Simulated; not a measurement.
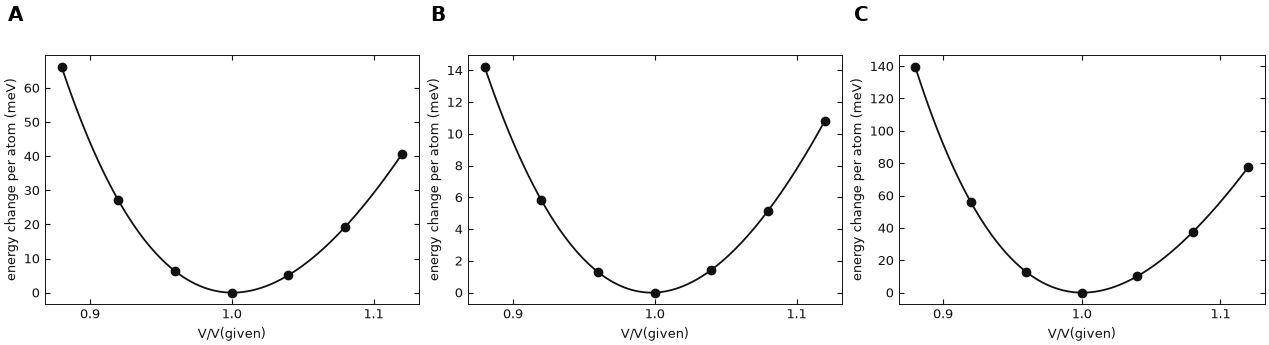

Each panel shows the energy change per atom against V/V(given) for one of these solids: Au, P6_3/mmc (No. 194), 18.4 Å³/atom; Li, Fm-3m (No. 225), 21.1 Å³/atom; Pb, Pm-3m (No. 221), 35.4 Å³/atom.

How it was computed, with an electronic-structure code: plane-wave DFT, scalar-relativistic PAW made under PBE with cores redone for the functional, no dispersion; the given relaxed cell is scaled uniformly, energy at zero smearing counts from the unscaled cell, pressure at the given Fermi-Dirac smearing is positive in compression. Level: revPBE, no spin polarisation.

**Which panel belongs to which solid?**

A is Pb (energy change per atom from 0.00 meV to 66.20 meV, V0 35.46 Å³/atom, B0 32.1 GPa); B is Li (energy change per atom from 0.00 meV to 14.22 meV, V0 21.07 Å³/atom, B0 13 GPa); C is Au (energy change per atom from 0 meV to 140 meV, V0 18.37 Å³/atom, B0 124 GPa).

Cost: 21 timed runs behind this (revPBE equation of state) needed 0.57 to 6.2 s of wall time each (median 0.69 s), on 2 threads of Arm Neoverse V2 or Intel Xeon Platinum 8375C (Ice Lake). The hosts were shared, and the program was a development build.
